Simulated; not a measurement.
System: Te₂Mo (a slab or sheet, periodic in two directions).

Starting cell:
```yaml
crystal:
  lattice:
    - [3.44488, 0.00000, 0.00000]
    - [-1.72244, 2.98335, 0.00000]
    - [0.00000, 0.00000, 32.00000]
  atoms:
    - { symbol: Mo, position: [0.00000, 0.00000, 0.50000] }
    - { symbol: Te, position: [0.33333, 0.66667, 0.55867] }
    - { symbol: Te, position: [0.66667, 0.33333, 0.44133] }
```

Computed with an electronic-structure code: a free-standing sheet under strain in its plane, atoms relaxed at each strain, energy counts from the given unstrained cell, the sheet is isolated along c, plane waves with PAW datasets, Γ-centred k mesh. Level: PBE with D3(BJ), no spin polarisation.

```json
{"setting": "wave cutoff", "value": "420 eV"}
{"setting": "k mesh", "value": "12×12×1"}
{"setting": "occupations", "value": "Gaussian"}
{"setting": "smearing width", "value": "0.1 eV"}
{"setting": "boundary", "value": "isolated"}
{"setting": "strain kind", "value": "along x"}
```

Predict the energy change against strain. The strain takes the values −2, 0, 2, 5 %.

The energy rises on both sides of the starting structure, which is therefore the lowest of these points. The energy change is 12.66 meV/cell at strain −2 % and 65.65 meV/cell at 5 %; the lowest computed point is at strain 0 % (0.00 meV/cell), and no other minimum shows among the points.

```tsv
strain (%)	energy change (meV/cell)
-2	12.66
0	0.00
2	11.99
5	65.65
```

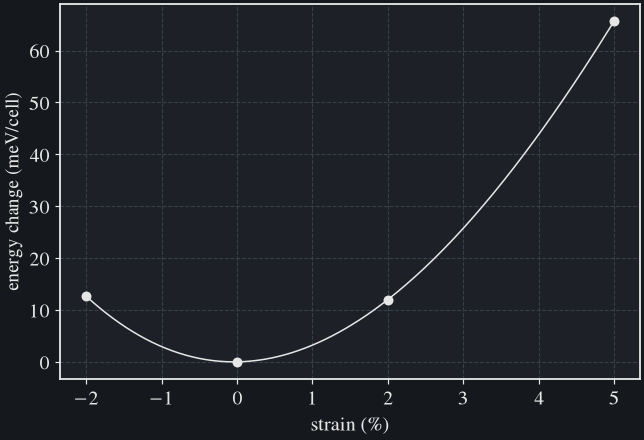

Wall times with 3 atoms in the input: PBE+D3(BJ) cell relaxation, 6.4 s on 2 threads of AMD EPYC 9R45 (Zen 5); PBE+D3(BJ) relaxation (3 runs), 1.7 to 2.4 min each on one thread of Intel Xeon at 2.7 GHz. The times give a sense of scale, and aren't a controlled comparison. The hosts were shared with other jobs. The program was a development build.
